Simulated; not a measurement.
**CrB: geometry relaxation**

- system: CrB (Fm-3m, 2 atoms in the cell)
- method: DFT PBE, scalar-relativistic, plane waves, PAW, no spin polarisation

The structure was made by a generator, so it may or may not be a known phase. Figures and captions count atoms from 1; the log counts them from 0 in places.

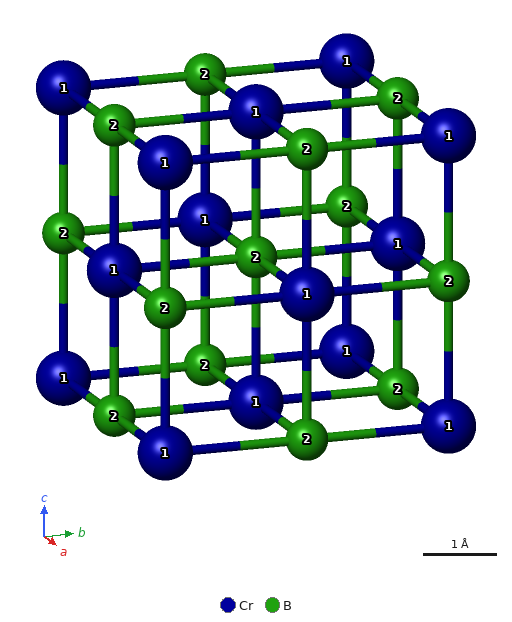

**Figure 1.** The starting structure (ball-and-stick view of the cell 4 times as large as that of the calculation, set on its symmetry axes, seen slightly off an axis; atoms are numbered from 1 in the order of the input). An atom can appear more than once, as a periodic image. Near neighbours in the periodic cell (some may lie outside the picture): Cr has 6 B at 2.08 Å; B has 6 Cr at 2.08 Å.

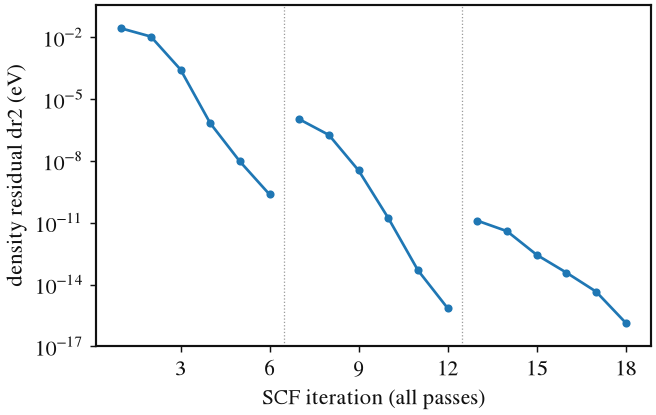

**Figure 2.** Convergence of the self-consistent field: density residual dr2 against the SCF iteration. The dotted lines part the SCF passes of the relaxation: geometry steps, rejected trials and re-solves on a re-selected basis. The passes take 6, 6 and 6 iterations.

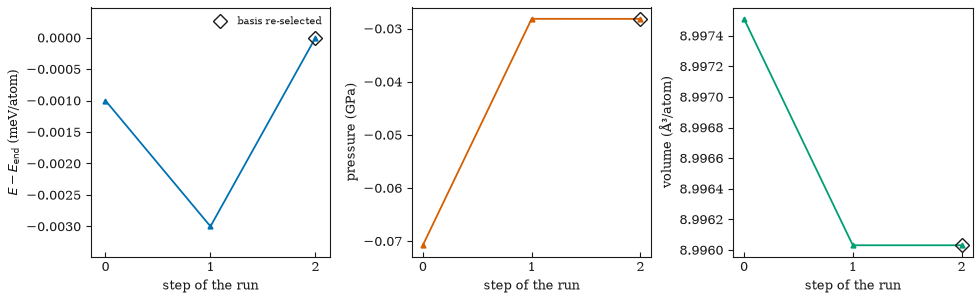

**Figure 3.** Progress of the relaxation, step by step (the first geometry is step 0 here and step 1 in the log). The atoms keep their places (all moves are under 0.005 Å). The cell stays as it was. The space group stays Fm-3m (No. 225). The energy falls by next to nothing (0.0 meV per atom) in 1 geometry step. All forces vanish by symmetry, so only the cell relaxes. The pressure goes from −0.07 to −0.03 GPa. A last SCF at the same geometry on a re-selected plane-wave basis shifts the energy by +0.0 meV per atom.

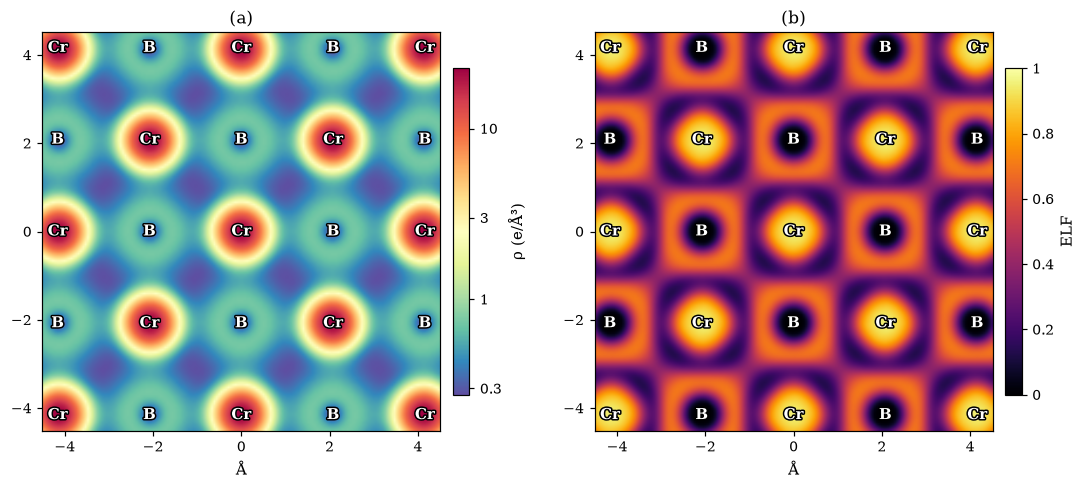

**Figure 4.** (a) valence electron density; (b) ELF on the (100) plane of the conventional cell. Atoms in the plane: Cr and B. Cr–B (2.08 Å): ρ is about 0.58 e/Å³ halfway; the ELF is about 0.30 at the midpoint. Away from the nuclei the density in this plane falls to 0.28 e/Å³ at its lowest. The strong features right at Cr lie inside the PAW spheres (semicore, d or f shells) and say nothing about bonding. The fields are those of the smooth PAW valence density.

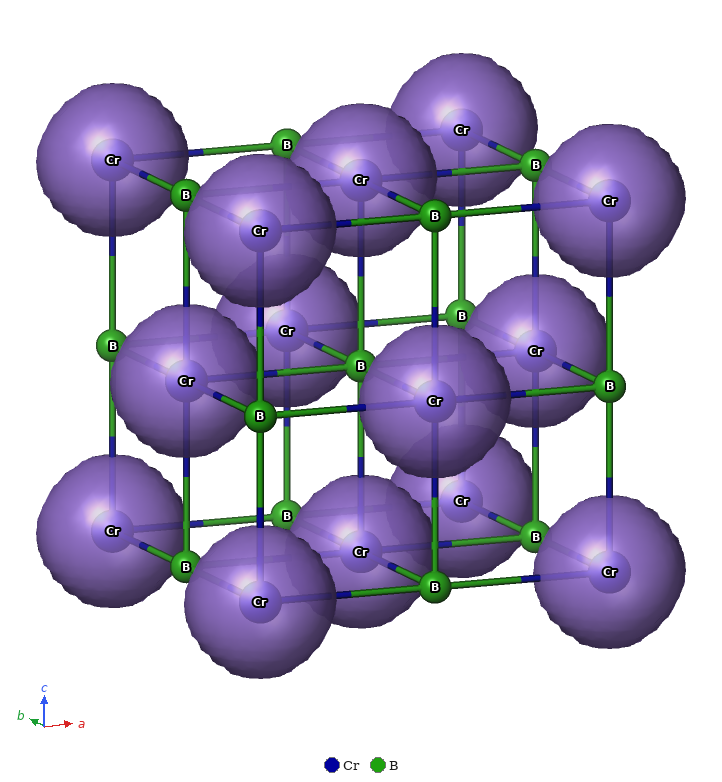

**Figure 5.** Isosurface of the valence pseudo-density at 1 e/Å³ (purple), seen slightly off an axis. Sticks mark near contacts. The outline is the cell set on symmetry axes. At this value the density breaks into separate islands; it holds about 60 % of the electrons treated as valence (semicore included). It is pinched off along the Cr–B (2.08 Å) contacts. On the grid the lowest density along these lines, outside the cores, is 0.56 e/Å³ (Cr–B, 2.08 Å).

The input and output of the run follow.

## The input
```yaml
crystal:
  lattice:
    - [0.0, 2.0798919435, 2.0798919435]
    - [2.0798919435, 0.0, 2.0798919435]
    - [2.0798919435, 2.0798919435, 0.0]
  atoms:
    - { symbol: Cr, position: [0.0, 0.0, 0.0] }
    - { symbol: B, position: [0.5, 0.5, 0.5] }
basis:
  ecutwfc: 420
kpoints:
  mp_grid: { grid: [22, 22, 22] }
hamiltonian:
  xc: pbe
scf:
  occupations: { method: gaussian, width: 0.1 }
output:
  forces: true
  stress: true
  eigenvalues: true
  write_density: true
  write_potential: true
  elf: true
  volumetric_format: npy
relax:
  adjacent_minimum: "off"
  f_tol: 0.01
  max_steps: 80
  cell: { stress_tol: 0.05 }
```

Run as:
```bash
dft run input.yaml --threads 1 --pin off --max-ram 2560MiB --backend cpu --events-out ev --progress --plain --runs-dir out
```

## Log
```
Engine: dft, x86_64-unknown-linux-gnu
Pseudopotentials: kind: paw
Pseudopotential: Cr, paw, valence charge 14, recommended cutoff 420 eV (normal), Cr.paw
Pseudopotential: B, paw, valence charge 3, recommended cutoff 420 eV (normal), B.paw
Functional definition: PBE
  parameter kappa = 0.804
  parameter beta = 0.06672455060314922
  exchange = pbe_x(kappa = kappa, mu = beta*pi^2/3)
  correlation = pbe_c(beta = beta)
Crystal: 2 atoms, lattice volume = 17.995 Å³
Basis set: ecut = 420 eV, 339 PW (Γ), exchange–correlation on 40×40×40 points (8 copies of the dense FFT grid, shifted against one another)
Bands: 13, of which v1, the nominal top of the filled ones, is band 9 counted from 1 (8 counted from 0)
Symmetry: 48 space group operations
Space group: Fm-3m (ITA 225), of the structure as read, at distance tolerance 2.6e-5 Å
k-points: 328 of 10648
Non-local potential: Cr, projectors of the file, l = 0: 3, l = 1: 2, l = 2: 3, l = 3: 1
Non-local potential: B, projectors of the file, l = 0: 2, l = 1: 2, l = 2: 1
PAW form: soft (Blöchl's): semilocal exchange-correlation on the pseudo side does not see the compensation charge
PAW one-centre angular grid: Cr, 590 points (default); XC on 64 Gauss nodes
PAW one-centre angular grid: B, 110 points (default); XC on 64 Gauss nodes
Initial density: superposition of atomic densities (neutral atoms: chi_scale 0, normalization atom), corrected by the library's trained network
Initial wavefunctions: pseudopotential atomic-orbital guess
Functional: x = pbe(κ = 0.804, μ = 0.2195149727645171), c = pbe(β = 0.06672455060314922)
SCF iter   1: F=—  HF=-3533.801261 eV  |F-HF|=—  |Δ(HF+E_count)|=         —  Δρ=1.26e-2  dr2=2.73e-2  ethr=1.77e-3  ⟨swp⟩=4.2  Hψ=18893  notcnv=0
preconditioner: auto → none  [metal: Δε(μ)=0.006 eV  Ē_g=7.502 eV  σ=0.100 eV  W_gap=0.03  n_scr=8 (ndim 8)  ℏωp=26.3 eV  f_vac=0.000  D(μ)=1.45/eV (n_scr^D=14)  sad-step TF]
SCF iter   2: F=—  HF=-3533.799201 eV  |F-HF|=—  |Δ(HF+E_count)|=   2.06e-3  Δρ=7.67e-3  dr2=1.09e-2  ethr=1.61e-4  ⟨swp⟩=1.0  Hψ=6891  notcnv=0
SCF iter   3: F=—  HF=-3533.797742 eV  |F-HF|=—  |Δ(HF+E_count)|=   1.46e-3  Δρ=1.25e-3  dr2=2.73e-4  ethr=6.44e-5  ⟨swp⟩=1.2  Hψ=4293  notcnv=0
SCF iter   4: F=—  HF=-3533.797695 eV  |F-HF|=—  |Δ(HF+E_count)|=   4.72e-5  Δρ=1.32e-4  dr2=6.81e-7  ethr=1.61e-6  ⟨swp⟩=2.0  Hψ=4969  notcnv=0
SCF iter   5: F=—  HF=-3533.797702 eV  |F-HF|=—  |Δ(HF+E_count)|=   6.43e-6  Δρ=9.75e-6  dr2=9.43e-9  ethr=4.01e-9  ⟨swp⟩=2.2  Hψ=5963  notcnv=0
SCF iter   6: F=-3533.797702 eV  HF=-3533.797702 eV  |F-HF|=2.09e-10  |Δ(HF+E_count)|=   2.12e-9  Δρ=1.14e-6  dr2=2.36e-10  ethr=5.55e-11  ⟨swp⟩=4.9  Hψ=20818  notcnv=0
SCF 1 converged in 6 iterations: F = -3533.797702 eV  dr2 = 2.36e-10
  greatest PAW one-centre occupation: 1.000 electrons in one spin orbital (limit 2), on the Cr atom at site 0 (counted from 0), in its partial waves of l = 0
relax step   1: F+E_penalty+E_count = -3533.79770161 eV  Δ(F+E_penalty+E_count) = +0.000e0 eV  max|allowed force component| = 1.223e-29 eV/Å  Δτ_max = 0.0000 Å  P = -0.071 GPa  Ω = 17.995 Å³  (6 SCF iters, dr2 threshold 1.00e-7 eV, accepted)
Crystal: 2 atoms, lattice volume = 17.992 Å³
Initial density: handed on by an earlier stage of this run
Initial wavefunctions: those handed on with the density
iter 1 solved again at ethr=6.04e-9 eV; its pass at ethr=3.10e-3 eV (dr2=1.03e-6 eV) is discarded
SCF iter   1: F=—  HF=-3533.797705 eV  |F-HF|=—  |Δ(HF+E_count)|=         —  Δρ=7.17e-5  dr2=1.06e-6  ethr=6.04e-9  ⟨swp⟩=1.0  Hψ=20764  notcnv=0
preconditioner: auto → none  [metal: Δε(μ)=0.003 eV  Ē_g=7.476 eV  σ=0.100 eV  W_gap=0.01  n_scr=8 (ndim 8)  ℏωp=26.3 eV  f_vac=0.000  D(μ)=1.47/eV (n_scr^D=14)]
SCF iter   2: F=—  HF=-3533.797706 eV  |F-HF|=—  |Δ(HF+E_count)|=   1.01e-6  Δρ=2.86e-5  dr2=1.82e-7  ethr=6.04e-9  ⟨swp⟩=1.0  Hψ=4264  notcnv=0
iter 3 did not close the SCF: its close was put off for the readings that it lacked (scf_convergence_deferred on its scf_iter line)
SCF iter   3: F=-3533.797706 eV  HF=-3533.797706 eV  |F-HF|=3.22e-9  |Δ(HF+E_count)|=   3.22e-8  Δρ=4.38e-6  dr2=3.45e-9  ethr=1.07e-9  ⟨swp⟩=1.0  Hψ=4264  notcnv=0
iter 4 did not close the SCF: its close was put off for the readings that it lacked (scf_convergence_deferred on its scf_iter line)
SCF iter   4: F=-3533.797706 eV  HF=-3533.797706 eV  |F-HF|=1.82e-11  |Δ(HF+E_count)|=  4.10e-10  Δρ=6.05e-7  dr2=1.69e-11  ethr=2.03e-11  ⟨swp⟩=2.1  Hψ=5366  notcnv=0
iter 5 did not close the SCF: its close was put off for the readings that it lacked (scf_convergence_deferred on its scf_iter line)
SCF iter   5: F=-3533.797706 eV  HF=-3533.797706 eV  |F-HF|=0.00e0  |Δ(HF+E_count)|=  2.05e-11  Δρ=2.74e-8  dr2=4.91e-14  ethr=1.00e-12  ⟨swp⟩=1.0  Hψ=4265  notcnv=0
SCF iter   6: F=-3533.797706 eV  HF=-3533.797706 eV  |F-HF|=0.00e0  |Δ(HF+E_count)|=  4.55e-13  Δρ=3.53e-9  dr2=7.13e-16  ethr=1.00e-12  ⟨swp⟩=2.9  Hψ=13504  notcnv=0
SCF 2 converged in 6 iterations: F = -3533.797706 eV  dr2 = 7.13e-16
relax step   2: F+E_penalty+E_count = -3533.79770623 eV  Δ(F+E_penalty+E_count) = -4.622e-6 eV  max|allowed force component| = 6.705e-30 eV/Å  Δτ_max = 0.0000 Å  P = -0.028 GPa  Ω = 17.992 Å³  energy of the carried Pulay correction = +3.708e-6 eV  (6 SCF iters, accepted)
Initial wavefunctions: pseudopotential atomic-orbital guess (no wavefunctions were taken with the density)
iter 1 solved again at ethr=4.21e-10 eV; its pass at ethr=3.10e-3 eV (dr2=7.15e-8 eV) is discarded
SCF iter   1: F=—  HF=-3533.797699 eV  |F-HF|=—  |Δ(HF+E_count)|=         —  Δρ=6.52e-7  dr2=1.26e-11  ethr=4.21e-10  ⟨swp⟩=3.5  Hψ=32784  notcnv=0
iter 2 did not close the SCF: its close was put off for the readings that it lacked (scf_convergence_deferred on its scf_iter line)
SCF iter   2: F=-3533.797700 eV  HF=-3533.797700 eV  |F-HF|=6.82e-12  |Δ(HF+E_count)|=   1.16e-6  Δρ=3.26e-7  dr2=3.90e-12  ethr=1.00e-12  ⟨swp⟩=2.0  Hψ=6740  notcnv=0
iter 3 did not close the SCF: its close was put off for the readings that it lacked (scf_convergence_deferred on its scf_iter line)
SCF iter   3: F=-3533.797700 eV  HF=-3533.797700 eV  |F-HF|=2.27e-12  |Δ(HF+E_count)|=  8.19e-12  Δρ=8.70e-8  dr2=2.78e-13  ethr=1.00e-12  ⟨swp⟩=1.0  Hψ=4264  notcnv=0
iter 4 did not close the SCF: its close was put off for the readings that it lacked (scf_convergence_deferred on its scf_iter line)
SCF iter   4: F=-3533.797700 eV  HF=-3533.797700 eV  |F-HF|=0.00e0  |Δ(HF+E_count)|=  9.09e-13  Δρ=1.80e-8  dr2=3.81e-14  ethr=1.00e-12  ⟨swp⟩=1.0  Hψ=4264  notcnv=0
iter 5 did not close the SCF: its close was put off for the readings that it lacked (scf_convergence_deferred on its scf_iter line)
SCF iter   5: F=-3533.797700 eV  HF=-3533.797700 eV  |F-HF|=9.09e-13  |Δ(HF+E_count)|=  9.09e-13  Δρ=7.08e-9  dr2=4.56e-15  ethr=1.00e-12  ⟨swp⟩=1.0  Hψ=4264  notcnv=0
SCF iter   6: F=-3533.797700 eV  HF=-3533.797700 eV  |F-HF|=0.00e0  |Δ(HF+E_count)|=  9.09e-13  Δρ=1.20e-9  dr2=1.39e-16  ethr=1.00e-12  ⟨swp⟩=2.0  Hψ=11214  notcnv=0
SCF 3 converged in 6 iterations: F = -3533.797700 eV  dr2 = 1.39e-16
relax step   3: F+E_penalty+E_count = -3533.79770007 eV  Δ(F+E_penalty+E_count) = +6.163e-6 eV  max|allowed force component| = 8.283e-30 eV/Å  Δτ_max = 0.0000 Å  P = -0.028 GPa  Ω = 17.992 Å³  stress off target by 2.82e-2 GPa  SCF on the basis re-selected at this cell (its energy is not comparable with the rows above)  (6 SCF iters)
basis re-selected at this cell: Δ(F+E_penalty+E_count) = +6.163e-6 eV, ΔP = -0.000 GPa vs the last step (what re-selecting the basis moved, of the pressure what is left beyond the Pulay correction that the steps carried, after the strain that the cell walked since its last selection, with what the two solves' SCF thresholds leave and, on support functions, any second-order correction that the steps lacked; it is no measure of the basis error at this ecutwfc). This SCF's stress stands 2.82e-2 GPa from its target on what of the cell is left free (relax.cell.stress_tol is 5.00e-2 GPa) and its largest allowed force component is 8.28e-30 eV/Å (relax.f_tol is 1.00e-2 eV/Å): within both
SCF converged after 6 iterations
Free energy (F): -3533.797700 eV
Harris-Foulkes:  -3533.797700 eV  (|F-HF|=0.00e0)
Internal energy: -3533.790331 eV  (E = F + TS)
E sigma→0 (E₀):  -3533.794016 eV
Entropy (-TS):   -0.007369 eV (-3.684 meV/atom)
Fermi energy:    16.601311 eV
--- Per-component energies (eV) ---
  E_band       = -158.919543
  E_kinetic    = 392.791614
  E_local      = -1388.605367  (includes V_loc(G=0)·N_el)
  E_nonlocal   = 90.765502
  E_hartree    = 602.959447
  E_xc         = -172.783114
  E_vxc        = -217.656882  (∫ρ·V_xc dr)
  E_paw        = -1273.597382  (= ΣΔE_a)
  E_vpaw       = -242.133711  (= ΣTr[D̂ρ^β])
  E_aug_tail   = 0.000406  (compensation charges beyond the density's cutoff)
  E_ewald      = -1785.321438
  E_smearing   = -0.007369  (= −TS)
  E_closure    = 0.000000  (closes the sum)
  Σ components = -3533.797700   (vs F -3533.797700, Δ=0.00e0)
--- Forces (eV/Å), atoms counted from 1 ---
  atom   1  Cr    -0.00000000     0.00000000    -0.00000000
  atom   2  B      0.00000000    -0.00000000    -0.00000000
  max |Σ_I F_I| component: 6.57e-30 eV/Å
--- Stress (GPa, compression-positive) ---
       -0.028166      -0.000000      -0.000000
       -0.000000      -0.028166      -0.000000
       -0.000000      -0.000000      -0.028166
  P = ⅓ Tr σ = -0.0282 GPa (-0.282 kbar)
--- Band table (eV; the first three rows and the last of 328) ---
  k-point 0: bands = ["-55.3843", "-26.6369", "-26.6369", "-26.6369", "4.7650", "15.3058", "15.3058", "15.3058", "16.0729", "16.0729", "20.8109", "20.8109", "20.8109"]
  k-point 1: bands = ["-55.3836", "-26.6421", "-26.6375", "-26.6375", "4.8181", "15.2390", "15.3146", "15.3146", "15.9946", "15.9946", "20.7668", "20.9401", "20.9401"]
  k-point 2: bands = ["-55.3816", "-26.6572", "-26.6393", "-26.6393", "4.9763", "15.0432", "15.2968", "15.2968", "15.8356", "15.8356", "20.6403", "21.2922", "21.2922"]
  k-point 327: bands = ["-55.3383", "-26.8111", "-26.7909", "-26.7292", "9.6181", "12.5080", "12.6211", "13.5928", "17.6297", "18.1898", "18.2256", "20.0472", "20.9178"]
--- Relaxed structure (2 steps of the walk, 2 accepted, 1 SCFs on fresh bases) ---
  F+E_penalty+E_count = -3533.79770007 eV   max|allowed force component| = 8.283e-30 eV/Å   (the final SCF, on the basis selected at the relaxed cell)
  cell:  # Å, volume = 17.9921 Å³
    - [5.732293537007539e-35, 2.0797778704042233, 2.0797778704042233]
    - [2.0797778704042233, -8.279979553455333e-35, 2.0797778704042233]
    - [2.0797778704042233, 2.0797778704042233, 1.4012273090462871e-34]
  atoms:
    - { symbol: Cr, position: [6.02848933953336e-38, -9.042734009300037e-37, -1.0248431877206709e-36] }
    - { symbol: B, position: [0.49999999999999994, 0.49999999999999994, 0.49999999999999994] }
```

## Trajectory as extended XYZ (Å, eV, eV/Å), 3 frames, from step=1 to step=3
```
2
Lattice="0.0000 2.0799 2.0799 2.0799 0.0000 2.0799 2.0799 2.0799 0.0000" Properties=species:S:1:pos:R:3:forces:R:3 step=1 energy=-3533.79770 pressure_GPa=-0.07
Cr    0.0000    0.0000    0.0000    0.0000   0.0000   0.0000
B     2.0799    2.0799    2.0799    0.0000   0.0000   0.0000
2
Lattice="0.0000 2.0798 2.0798 2.0798 0.0000 2.0798 2.0798 2.0798 0.0000" Properties=species:S:1:pos:R:3:forces:R:3 step=2 energy=-3533.79771 pressure_GPa=-0.03
Cr    0.0000    0.0000    0.0000    0.0000   0.0000   0.0000
B     2.0798    2.0798    2.0798    0.0000   0.0000   0.0000
2
Lattice="0.0000 2.0798 2.0798 2.0798 0.0000 2.0798 2.0798 2.0798 0.0000" Properties=species:S:1:pos:R:3:forces:R:3 step=3 energy=-3533.79770 pressure_GPa=-0.03
Cr    0.0000    0.0000    0.0000    0.0000   0.0000   0.0000
B     2.0798    2.0798    2.0798    0.0000   0.0000   0.0000
```

## Results in brief

| quantity | value |
| --- | --- |
| outcome | converged |
| space group (tolerance 0.01 Å) | Fm-3m (225) |
| electrons treated | 17 |
| free energy | −3533.7977 eV |
| Fermi energy | 16.601 eV |
| gap on the k-point mesh | none (metallic) |
| pressure | −0.03 GPa |
| final volume | 17.99 Å³ |
| largest force (length of the vector) at the end | under 0.001 eV/Å |
| final cell | a = 2.941 Å, b = 2.941 Å, c = 2.941 Å, α = 60.00°, β = 60.00°, γ = 60.00° |
| hardware | 1 thread of Intel Xeon @ 2.50GHz (Skylake/Cascade Lake), 189 GiB of memory available, shared host |
| wall time | 48 s |
| peak memory | 0.41 GiB |

## Remarks

The run has no spin polarisation, so a magnetic state may lie lower.
